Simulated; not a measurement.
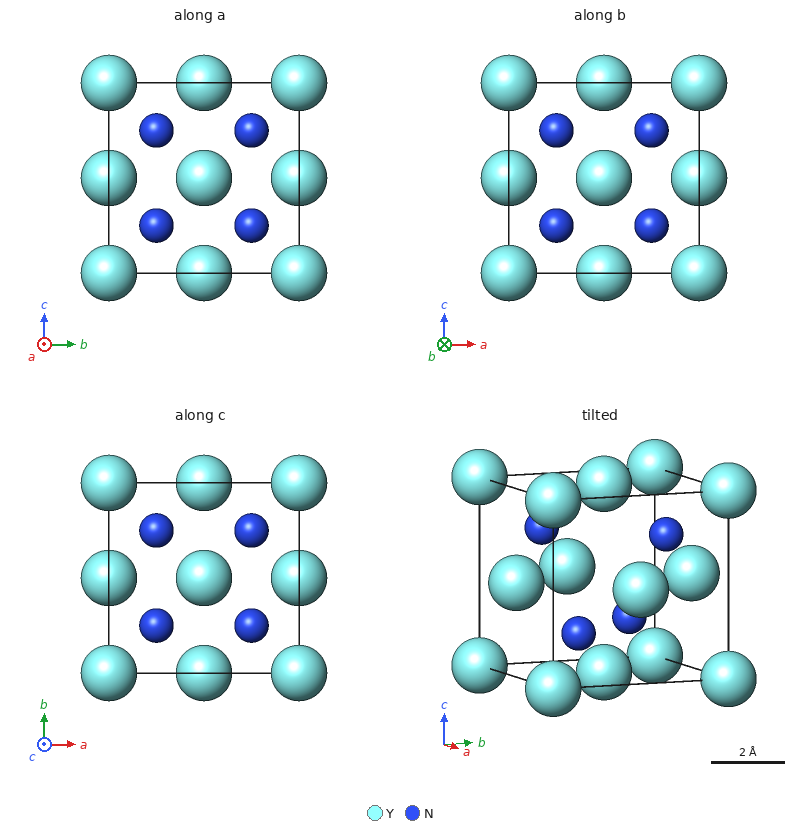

Drawn in the spheres-only manner and seen along the a axis, along the b axis, along the c axis and slightly off an axis. The lines enclose the conventional unit cell; boundary atoms appear with their images.

Lattice parameters: a = 5.2674 Å, b = 5.2674 Å, c = 5.2674 Å, α = 90.000°, β = 90.000°, γ = 90.000°.

From the views, write a CIF with its space group and independent sites.

```cif
data_structure
_symmetry_space_group_name_H-M 'F -4 3 m'
_symmetry_Int_Tables_number 216
_cell_length_a 5.2674
_cell_length_b 5.2674
_cell_length_c 5.2674
_cell_angle_alpha 90.000
_cell_angle_beta 90.000
_cell_angle_gamma 90.000
_cell_volume 146.15
loop_
_atom_site_label
_atom_site_type_symbol
_atom_site_symmetry_multiplicity
_atom_site_Wyckoff_symbol
_atom_site_fract_x
_atom_site_fract_y
_atom_site_fract_z
_atom_site_occupancy
Y1 Y 4 a 0.0000 0.0000 0.0000 1
N1 N 4 d 0.2500 0.2500 0.7500 1
```

Its origin is a structure type filled with these elements by a generator (whether the compound takes this form wasn't checked). Earlier steps of the study may have refined or changed the cell and positions. A calculation with the program used it as input.

Time and hardware: the PBEsol single point behind this (2 atoms in its input) took 2.5 s on 4 threads (processor not recorded). The command was `dft run input.yaml --threads 4 --pin off --max-ram 3686MiB --backend cpu --events-out ev --progress --plain --runs-dir out`. The program was a development build.
